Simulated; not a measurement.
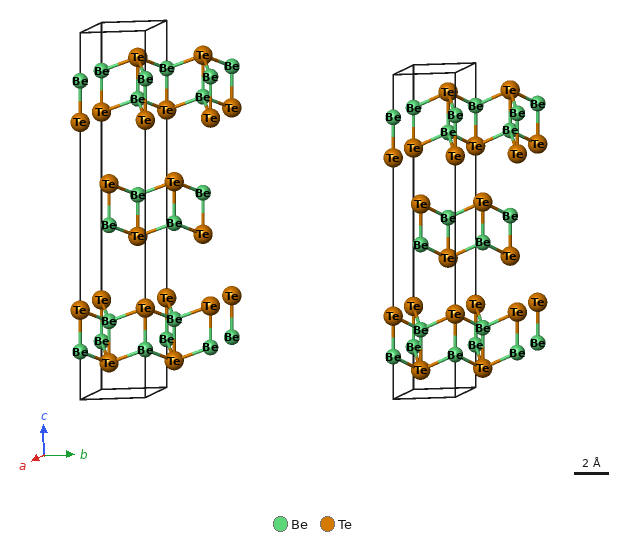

Two geometries of crystalline BeTe (a generated structure, set up in R-3m) (coarse preliminary run), drawn at one scale. One is the start of a relaxation, the other its converged end. A ball-and-stick model of the conventional cell (3 times the calculation's cell), repeated 1 × 2 × 1 with one cell outlined, seen slightly off an axis. Lengths and directions refer to the drawn axes.

The calculation used an electronic-structure code, DFT PBE, scalar-relativistic, plane waves, PAW. Settings: plane-wave cutoff 420 eV; k-point mesh 6 × 6 × 6; occupations gaussian; smearing width 0.1 eV; no spin polarisation; cell and atoms relaxed; force threshold 0.04 eV/Å; at most 70 steps.

> Which one is relaxed?

The left one is the relaxed one. The energy falls by 87.7 meV per atom in 4 accepted moves (5 points after the start). Largest force component: 0.34 eV/Å at the start, 0.023 eV/Å at the end. The pressure goes from 6.55 to 0.05 GPa. At 1 point the geometry stayed and the basis and grid were re-selected for the new cell (energy shift of 1.5 meV per atom at most each time). The largest moves relative to the cell, 0.27 Å, are those of Te atoms. By element the largest moves are Te 0.27 Å, Be 0.01 Å. Cell: a = b 3.778 → 3.966 Å (+5.0 %), c 19.629 → 22.195 Å (+13.1 %). Volume +24.6 %. Near-neighbour distances that change, for instance: Be–Te 2.449 → 2.509 Å, Be–Te 2.425 → 2.468 Å. Bond angles that change, for instance: Be–Te–Be 102.3° → 106.9°, Te–Be–Te 102.3° → 106.9°, Te–Be–Te 115.9° → 111.9°. The space group stays R-3m (No. 166).

Time and hardware: the PBE cell relaxation behind this (4 atoms in its input) took 19 s of wall time on one thread of Arm Neoverse V2, with a peak memory of 0.37 GiB. The command was `dft run input.yaml --threads 1 --pin off --max-ram 2048MiB --backend cpu --events-out ev --progress --plain --runs-dir out`. The host was shared with other jobs. The program was a development build.
